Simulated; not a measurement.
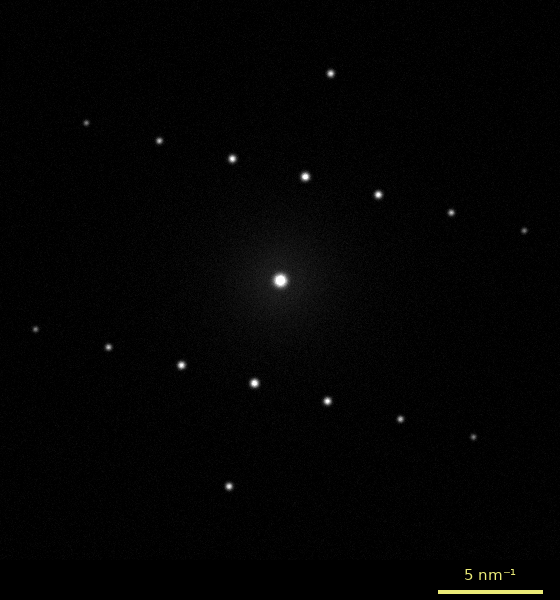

Computed electron diffraction pattern, 120 kV, single scattering only, B = 0.5 Å².

Phase: C, space group Pm-3n (No. 223), a = 3.90 Å. Structure: the input geometry of an electronic-structure calculation (not necessarily at equilibrium); the starting structure was generated, so it need not be a known form of this composition.

> Measure the pattern against the scale bar and name the zone.

The spots form a rectangular net whose two shortest vectors correspond to d = 2.76 Å and 1.95 Å, 90.0° apart. They index as 1 -1 0 (itself too weak to see) and 0 0 2, so the zone axis is ±[110] (or an equivalent direction of <110>).

The run behind this (8 atoms in its input) took 0.68 s (wall time) on 4 threads of Arm Neoverse V1, with a peak memory of 0.32 GiB. The host was shared, and the program was a development build.
